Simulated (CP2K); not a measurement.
Consider TaN.

Input file:

```
&GLOBAL
  PROJECT tan_scf
  RUN_TYPE ENERGY_FORCE
  PRINT_LEVEL LOW
&END GLOBAL
&FORCE_EVAL
  METHOD QS
  STRESS_TENSOR ANALYTICAL
  &DFT
    BASIS_SET_FILE_NAME BASIS_MOLOPT_UZH
    POTENTIAL_FILE_NAME POTENTIAL_UZH
    &MGRID
      CUTOFF 675
      REL_CUTOFF 60
      NGRIDS 5
    &END MGRID
    &QS
      METHOD GPW
      EPS_DEFAULT 1.0E-10
    &END QS
    &KPOINTS
      SCHEME MONKHORST-PACK 9 9 9
      GAMMA_CENTERED T
      SYMMETRY T
      SYMMETRY_BACKEND SPGLIB
    &END KPOINTS
    &SCF
      SCF_GUESS ATOMIC
      EPS_SCF 1.0E-6
      MAX_SCF 100
      ADDED_MOS 13
      CHOLESKY OFF
      EPS_EIGVAL 1.0E-7
      &DIAGONALIZATION ON
        ALGORITHM STANDARD
      &END DIAGONALIZATION
      &MIXING ON
        METHOD BROYDEN_MIXING
        ALPHA 0.4
        BETA 1.5
        NBUFFER 8
      &END MIXING
      &SMEAR ON
        METHOD FERMI_DIRAC
        ELECTRONIC_TEMPERATURE [K] 580.226
      &END SMEAR
    &END SCF
    &XC
      &XC_FUNCTIONAL
        &GGA_X_PBE
        &END GGA_X_PBE
        &GGA_C_PBE
        &END GGA_C_PBE
      &END XC_FUNCTIONAL
    &END XC
    &PRINT
      &KPOINTS ON
      &END KPOINTS
      &MULLIKEN ON
      &END MULLIKEN
      &MO ON
        ENERGIES T
        OCCUPATION_NUMBERS T
        &EACH
          QS_SCF 0
        &END EACH
        ADD_LAST NUMERIC
      &END MO
      &LOWDIN ON
      &END LOWDIN
      &HIRSHFELD ON
        SHAPE_FUNCTION DENSITY
      &END HIRSHFELD
      &E_DENSITY_CUBE ON
        STRIDE 1
      &END E_DENSITY_CUBE
      &V_HARTREE_CUBE ON
        STRIDE 1
      &END V_HARTREE_CUBE
      &ELF_CUBE ON
        STRIDE 1
      &END ELF_CUBE
    &END PRINT
  &END DFT
  &SUBSYS
    &CELL
      A 3.5230093054 0.0000000000 0.0000000000
      B 1.7615046527 3.0510155562 0.0000000000
      C 1.7615046527 1.0170051854 2.8765250524
      PERIODIC XYZ
    &END CELL
    &COORD
      SCALED
      Ta  0.0000000000 0.0000000000 0.0000000000
      N   0.2500000000 0.2500000000 0.2500000000
    &END COORD
    &KIND Ta
      BASIS_SET TZVP-MOLOPT-PBE-GTH-q13
      POTENTIAL GTH-PBE-q13
    &END KIND
    &KIND N
      BASIS_SET TZVP-MOLOPT-PBE-GTH-q5
      POTENTIAL GTH-PBE-q5
    &END KIND
    &PRINT
      &ATOMIC_COORDINATES ON
      &END ATOMIC_COORDINATES
      &CELL ON
      &END CELL
    &END PRINT
  &END SUBSYS
  &PRINT
    &FORCES ON
    &END FORCES
    &STRESS_TENSOR ON
    &END STRESS_TENSOR
  &END PRINT
&END FORCE_EVAL
```

Run with:

```sh
OMP_NUM_THREADS=1 cp2k.psmp -i tan_scf.inp -o tan_scf.out
```

Below, planes, directions and counts refer to the conventional cell (a = 4.98 Å, b = 4.98 Å, c = 4.98 Å, α = 90.00°, β = 90.00°, γ = 90.00°).

Space group F-43m; a generated structure, not necessarily the stable one; built by placing these elements on a known structure type; computed pressure about −27 GPa in this cell.

These are results of CP2K 2026.2, Kohn-Sham DFT of a periodic cell, PBE, GTH-PBE with UZH-TZVP basis, not measurements.

Predict the valence pseudo-density and electron localisation function between the atoms.

Answer. Ta–N (2.16 Å): ρ is about 0.64 e/Å³ halfway; the ELF peaks at about 0.85 in the valence shell of N, 0.6 Å from its nucleus, and is about 0.25 at the midpoint (no localised pair shows between them).

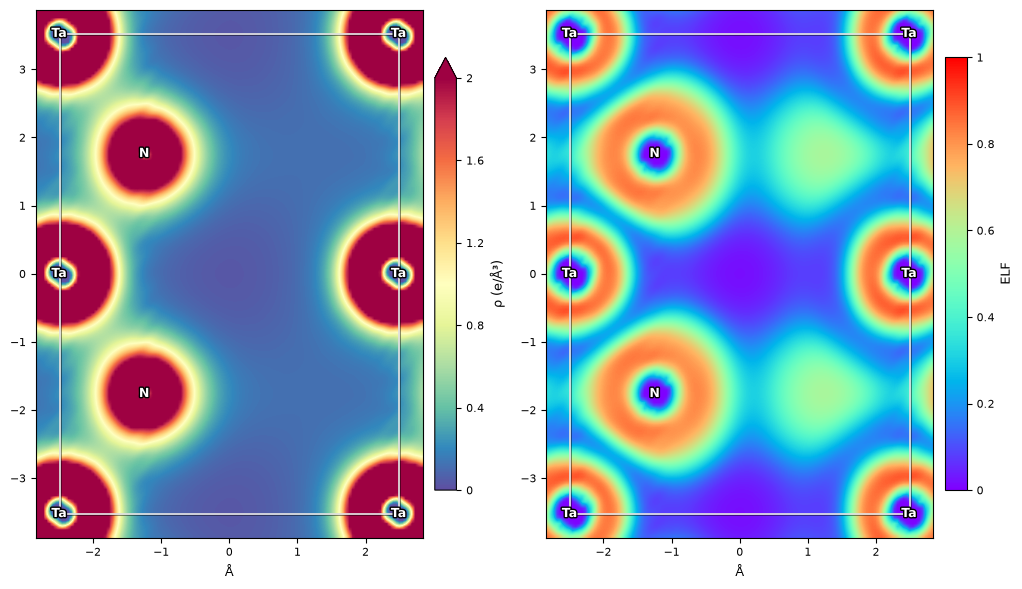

Computed valence pseudo-density and electron localisation function on the (011) plane of the conventional cell, in this order. 

The density is the valence pseudo-density of a pseudopotential calculation; it isn't the true density close to the nuclei.

Time and hardware: the PBE single point behind this (2 atoms in its input) took 81 s of wall time on one thread of Arm Neoverse V1. The host was shared with other jobs.
